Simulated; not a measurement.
## Electronic structure of AlP in real space

```cif
data_structure
_symmetry_space_group_name_H-M 'P 1'
_symmetry_Int_Tables_number 1
_cell_length_a 3.8325
_cell_length_b 3.8325
_cell_length_c 5.5284
_cell_angle_alpha 90.000
_cell_angle_beta 90.000
_cell_angle_gamma 90.000
_cell_volume 81.20
loop_
_atom_site_label
_atom_site_type_symbol
_atom_site_fract_x
_atom_site_fract_y
_atom_site_fract_z
_atom_site_occupancy
Al1 Al 0.00000 0.00000 0.00000 1
Al2 Al 0.50000 0.50000 0.50000 1
P1 P 0.50000 0.00000 0.25000 1
P2 P 0.00000 0.50000 0.75000 1
```

Space group I-4m2; computed pressure about 2 GPa in this cell.

The calculation used DFT, PBE, plane-wave PAW, default files, scalar-relativistic, frozen cores.

Core electrons are frozen (PAW), and the valence fields are smoothed inside the atomic spheres.

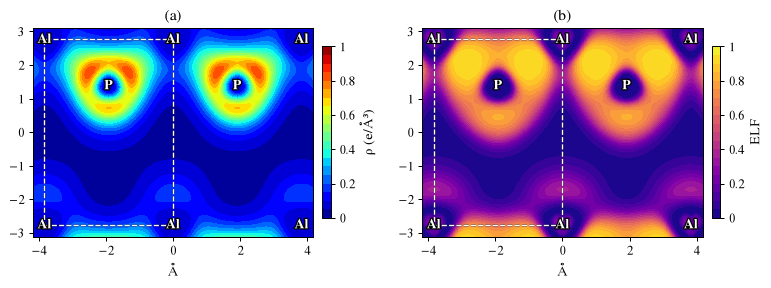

Figure 1. (a) valence electron density; (b) ELF on the (100) plane of the conventional cell.

> What do the fields say about this system?

- The plane passes through Al and P nuclei.
- Al–P (2.36 Å): the density is about 0.52 e/Å³ at the midpoint; the ELF peaks at about 0.95 between the atoms; a shared electron pair.
- Between the atoms the lowest density in this plane is 0.02 e/Å³.

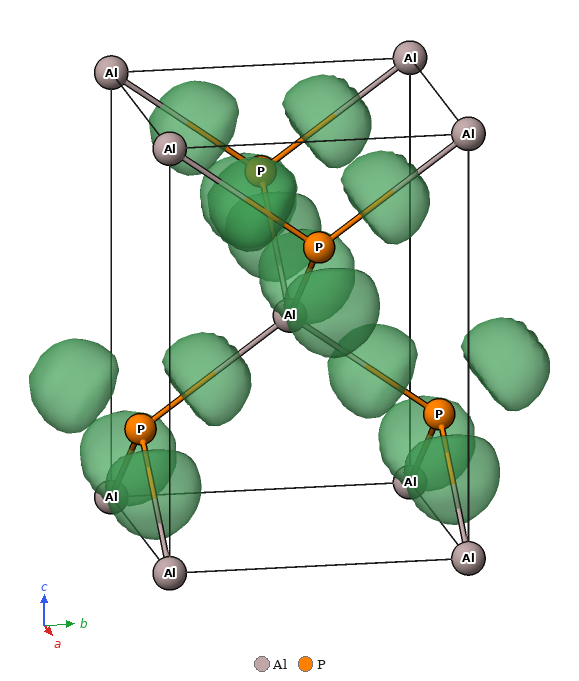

Figure 2. Isosurface of the electron localisation function at 0.85 (green), seen slightly off an axis. Core shells and regions of very low density are left out. Sticks mark near contacts.

> Identify the bonds, lone pairs and shells in this picture.

The ELF exceeds this value in eight regions between bonded Al–P atoms (shared pairs), counted in one cell of 4 atoms. Any copies at cell faces, edges or corners count once.

> Does the calculation make it a metal, or give it a gap?

It is gapped, with a Kohn–Sham gap of 1.5 eV at the computed k-points (the band edges may lie off the mesh, which would make the gap smaller).

Timing: the run behind this (2 atoms in its input) needed 41 s (wall time) on one thread of Intel Xeon at 2.5 GHz (Skylake/Cascade Lake), with a peak memory of 0.46 GiB. Command: `dft run input.yaml --threads 1 --pin off --max-ram 3072MiB --backend cpu --events-out ev --progress --plain --runs-dir out`. The host was shared with other jobs. The program was a development build.
